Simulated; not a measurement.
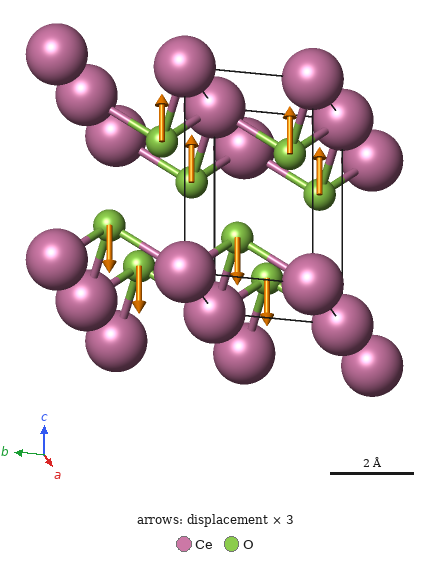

This is a relaxation of solid CeO2 (built on the CdI2 type). The starting structure is drawn; orange arrows show the displacements (the part carried along by the change of the cell is left out), magnified 3 times.

The picture is a ball-and-stick view of the cell of the calculation, repeated 2 × 2 × 1 with one cell outlined, seen from a free direction.

Computed with DFT PBEsol, scalar-relativistic, plane waves, PAW. Settings: plane-wave cutoff 420 eV; k-point mesh 12 × 12 × 8; occupations gaussian; smearing width 0.05 eV; no spin polarisation; cell and atoms relaxed; force threshold 0.01 eV/Å; at most 60 steps.

Q: Which element moves most?

A: Oxygen: up to 0.41 Å, against 0.00 Å for cerium.

Q: What happened in the run?

A: The energy falls by 642 meV per atom in 16 accepted moves (22 points after the start). The largest force component goes from 2.7 to 0.00071 eV/Å. Pressure: 7.40 GPa at the start and 0.00 GPa at the end. The SCF was repeated 6 times at an unchanged geometry on a basis and grid sized afresh for the cell, which shifted the energy by 27.3 meV per atom at most. The largest moves relative to the cell, 0.41 Å, are those of O atoms. Ce stays in place. The volume changes by +21.0 %, with a = b 3.234 → 3.582 Å (+10.8 %), c 5.217 → 5.147 Å (−1.4 %). Some distances before and after: Ce–Ce 3.234 → 3.582 Å, Ce–O 2.284 → 2.252 Å. Bond angles that change, for instance: Ce–O–Ce 90.2° → 105.4°, O–Ce–O 89.8° → 74.6°, O–Ce–O 90.2° → 105.4°. The space group stays P-3m1 (No. 164).

Limits of the set-up: without a dispersion correction the spacing of layers or molecules that only dispersion holds together is unreliable; 4f states are treated without a Hubbard U.

Cost: the PBEsol cell relaxation behind this (3 atoms in its input) needed 52 s of wall time on 4 threads of Arm Neoverse V1, with a peak memory of 0.48 GiB. The command was `dft run input.yaml --threads 4 --pin off --max-ram 8192MiB --backend cpu --events-out ev --progress --plain --runs-dir out`. The host was shared with other jobs. The program was a development build.
